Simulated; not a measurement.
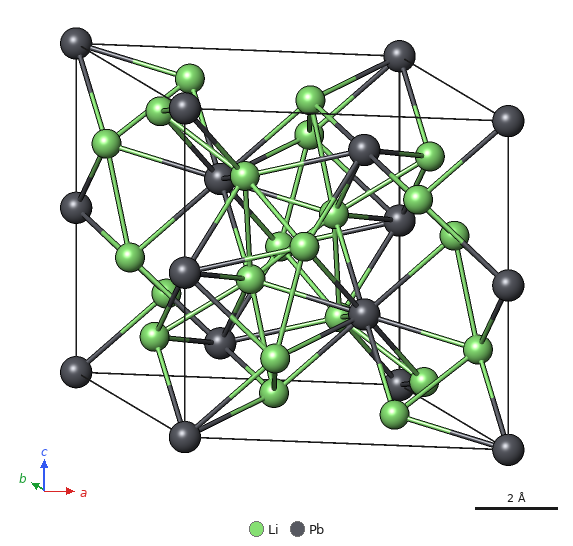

A ball-and-stick rendering, viewed slightly off an axis. The box is the conventional unit cell; atoms on or close to its faces, edges and corners are drawn wherever they repeat. Cell: a = 8.03 Å, b = 8.03 Å, c = 8.20 Å, α = 90.00°, β = 90.00°, γ = 120.00°.

It goes back to a structure type filled with these elements by a generator (whether the compound takes this form wasn't checked). Earlier steps of the study may have refined or changed the cell and positions. It went into a calculation with the program.

**State composition, symmetry and coordination.**

The stoichiometry is Li₃Pb. It is rhombohedral (trigonal R), space group R-3c (No. 167). Cell content 18 Li, 6 Pb; Z = 6. Li bonds to four Li and four Pb (about 2.7 to 2.8 Å to Li, 3.0 Å to Pb). The Pb atoms are each bonded to twelve Li at about 3.0 Å. The bonds build a three-dimensional framework.

Theory: DFT PBE, scalar-relativistic, plane waves, PAW. Numerical settings: plane-wave cutoff 420 eV, k-points about 0.20 Å⁻¹ apart, Gaussian smearing of 0.1 eV, no spin polarisation.

**What is the electronic character?**

A metal: bands cross the Fermi level.

**State the Bader charges by element.**

Li +0.82 e; Pb -2.46 e.

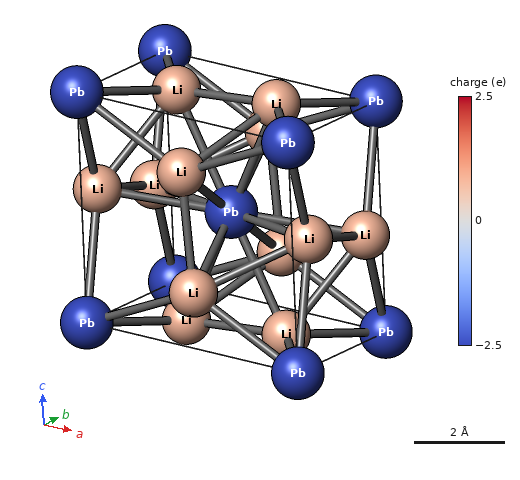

The atoms coloured by those charges. The run's cell of 8 atoms is drawn, so axes and origin can differ from the first picture.

**Is the structure relaxed at this level of theory?**

Yes. All forces vanish to within 0.01 eV/Å. The pressure is 0.0 GPa, close to zero.

Cost: the PBE single point behind this (8 atoms in its input) took 29 s on 4 threads of Arm Neoverse V1, with a peak memory of 0.61 GiB. Launch command: `dft run input.yaml --threads 4 --pin off --max-ram 8192MiB --backend cpu --events-out ev --progress --plain --runs-dir out`. The host was shared with other jobs. The program was a development build.
